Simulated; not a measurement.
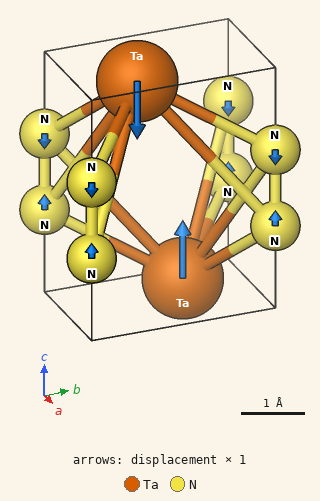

A relaxation of crystalline TaN (a generated structure, set up in P-3m1) (coarse preliminary run). The starting structure is drawn; blue arrows show the displacements (the part carried along by the change of the cell is left out), at their true length.

Style: ball-and-stick. Shown: the cell of the calculation, slightly off an axis.

Computed with DFT PBE, scalar-relativistic, plane waves, PAW.

Input
```yaml
crystal:
  lattice:
    - [3.8959504, 0.0, 0.0]
    - [-1.9479752, 3.37399202, 0.0]
    - [0.0, 0.0, 3.92074267]
  atoms:
    - { symbol: Ta, position: [0.33333333, 0.66666667, 0.03401709] }
    - { symbol: Ta, position: [0.66666667, 0.33333333, 0.96598291] }
    - { symbol: "N", position: [0.0, 0.0, 0.65790537] }
    - { symbol: "N", position: [0.0, 0.0, 0.34209463] }
basis:
  ecutwfc: 420
kpoints:
  mp_grid: { grid: [6, 6, 4] }
hamiltonian:
  xc: pbe
scf:
  occupations: { method: gaussian, width: 0.1 }
  lower_state_search: "off"
output:
  forces: true
  stress: true
  eigenvalues: true
relax:
  adjacent_minimum: "off"
  f_tol: 0.04
  max_steps: 70
  cell: { stress_tol: 0.4 }
```

Run as
```bash
dft run input.yaml --threads 1 --pin off --max-ram 2560MiB --backend cpu --events-out ev --progress --plain --runs-dir out
```

What did the optimiser do to the structure, and how much energy did it gain?

Answer. The largest moves relative to the cell, 0.96 Å, are those of Ta1 and Ta2. Ta1 goes along +c. Largest moves by element: Ta 0.96 Å, N 0.26 Å. The drawn cell changes as follows: a = b 3.896 → 3.088 Å (−20.7 %), c 3.921 → 6.153 Å (+56.9 %); the volume changes by −1.4 %. Among the contacts that change: Ta1–N3 2.690 → 3.957 Å, Ta1–Ta1 3.896 → 3.088 Å, Ta1–Ta2 2.265 → 2.939 Å, Ta1–N4 2.553 → 2.147 Å. Among the angles between lasting bonds that change: Ta1–Ta2–Ta1 118.6° → 63.4°, Ta1–Ta2–N3 67.6° → 101.0°, N3–Ta2–N3 99.5° → 92.0°. The space group stays P-3m1 (No. 164). Over 24 accepted moves (28 points after the start) the energy falls by 10.953 eV per cell of the calculation. Largest force component: 2.7 eV/Å at the start, 0.012 eV/Å at the end. Pressure: 34.40 GPa at the start and −0.06 GPa at the end. The line search rejected the trial steps at points 17, 18 of the run, counted from 0. The SCF was repeated twice at an unchanged geometry on a basis and grid sized afresh for the cell, which shifted the energy by 0.673 eV per cell of the calculation at most.

Limits of the set-up: the k-point mesh may be coarse for a cell with partly filled bands.

Timing: a run of the PBE cell relaxation behind this (4 atoms in its input) took 56 s (wall time) on one thread of Arm Neoverse V1, with a peak memory of 0.32 GiB. The host was shared, so the time is rough. The program was a development build.
